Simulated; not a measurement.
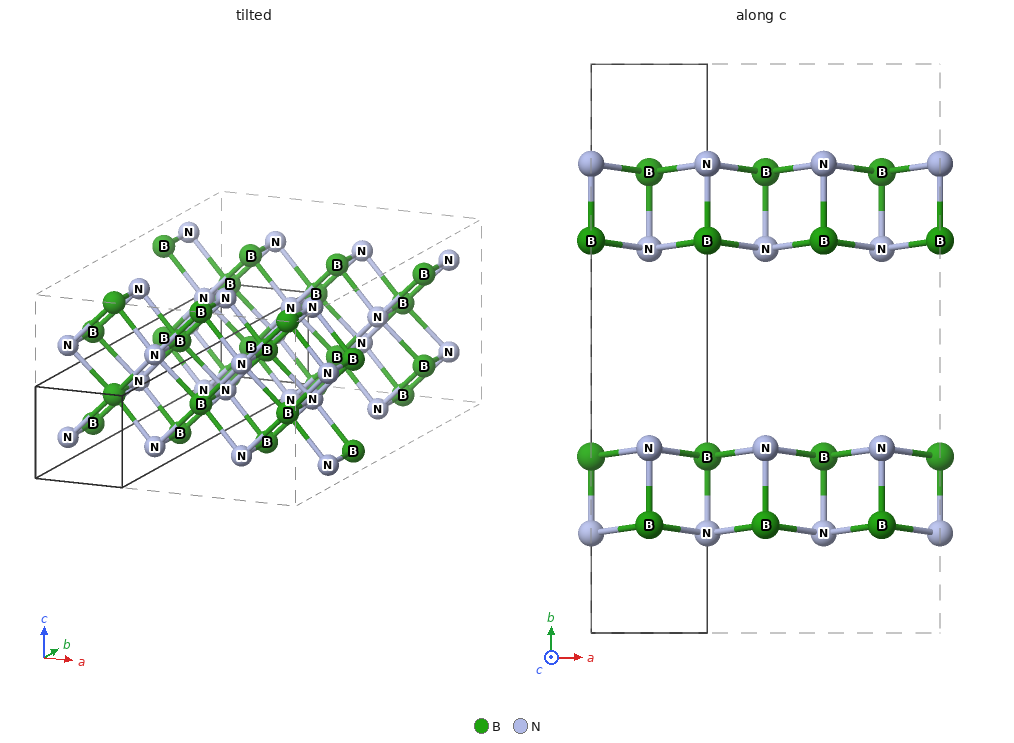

Shown here is a ball-and-stick view of the crystal, taken slightly off an axis and along the c axis. A block of 3×1×2 cells is shown, with one conventional unit cell in solid outline.

BN, space group Cmcm (No. 63), a = 2.42 Å, b = 11.86 Å, c = 2.42 Å, α = 90.00°, β = 90.00°, γ = 90.00°.

Level of theory and settings: DFT PBE, scalar-relativistic, plane waves, PAW, E_cut = 420 eV, k-points about 0.22 Å⁻¹ apart, Gaussian smearing of 0.02 eV, no spin polarisation.

**What is the band gap, if any?**

A semiconductor at this level, with a gap of 0.34 eV on the k-mesh (the true edges may lie between mesh points, so the gap can be somewhat smaller).

Its origin is a structure type filled with these elements by a generator (whether the compound takes this form wasn't checked). Cell shown after relaxation with the program, DFT PBE, scalar-relativistic, plane waves, PAW.

Time and hardware: the PBE cell relaxation behind this (4 atoms in its input) took 4 min (wall time) on one thread of Arm Neoverse V1, with a peak memory of 0.4 GiB. The host was shared, and the program was a development build.
